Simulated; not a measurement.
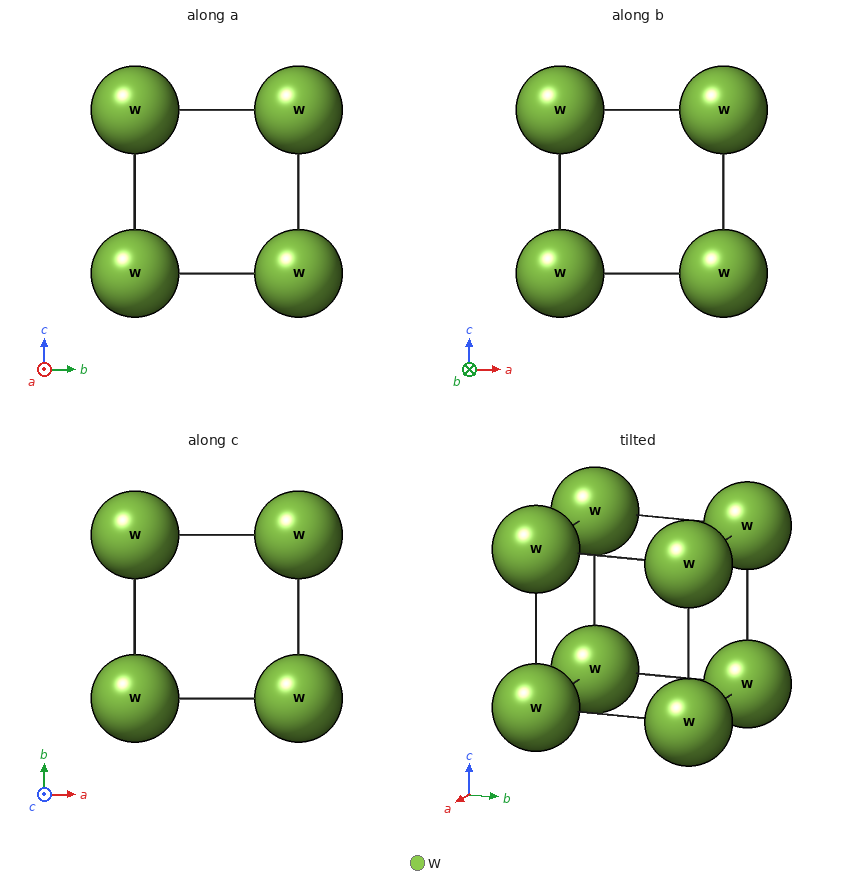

The image is a spheres-only drawing of a crystal, viewed along the a axis, along the b axis, along the c axis and slightly off an axis. The conventional unit cell is outlined; an atom on or near a face, edge or corner is repeated at each equivalent position.

Lattice parameters: a = 2.610 Å, b = 2.610 Å, c = 2.610 Å, α = 90.00°, β = 90.00°, γ = 90.00°.

Q: Transcribe the picture into a table of Wyckoff sites.

A: Space group Pm-3m (No. 221).
| atom | site | x | y | z |
| --- | --- | --- | --- | --- |
| W | 1a | 0.0000 | 0.0000 | 0.0000 |

It goes back to a structure type filled with this element by a generator (whether the element takes this form wasn't checked). Earlier steps of the study may have refined or changed the cell and positions. The program was used for an electronic-structure calculation on it.

Timing: the run behind this took 2 s of wall time on 2 threads of Arm Neoverse V2. The host was shared, so the time is rough. The program was a development build.
